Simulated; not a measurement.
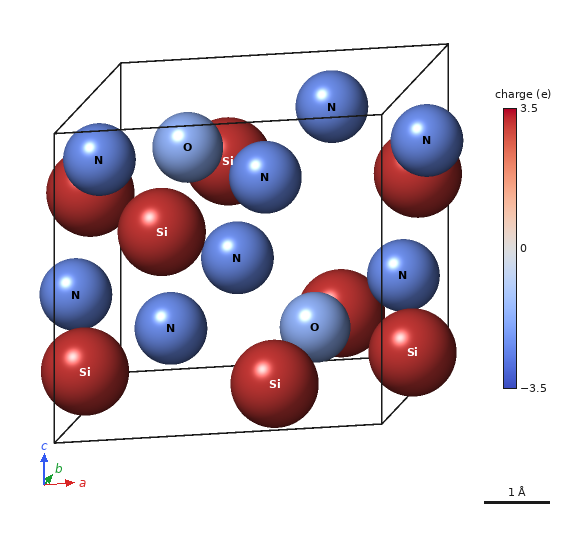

We look at a spheres-only model of the crystal slightly off an axis. The lines enclose the simulation cell; boundary atoms appear with their images. The atoms of this Si$_{2}$N$_{2}$O cell are coloured by their Bader charge.

The calculation used an electronic-structure code, DFT, PAW plane waves, PBEsol, with plane waves to 420 eV, k-point mesh 6×6×5, Fermi-Dirac smearing of 0.042 eV, no spin polarisation.

What charges do the elements carry?

Most positive: Si; most negative: N. Charges: about Si +3.1 e; N -2.3 e; O -1.6 e.

Provenance: a generated cell, made by putting these elements into a known structure type (the compound may or may not exist in this form); not relaxed. It went into a calculation with the program.

At this level of theory the cell isn't at rest (stretched, at -8 GPa and force components up to 5.4 eV/Å), so its distances can differ from those at equilibrium, the more so the softer the solid.

Cost: the run behind this (10 atoms in its input) took 2.1 min of wall time on one thread (processor not recorded). The program was a development build.
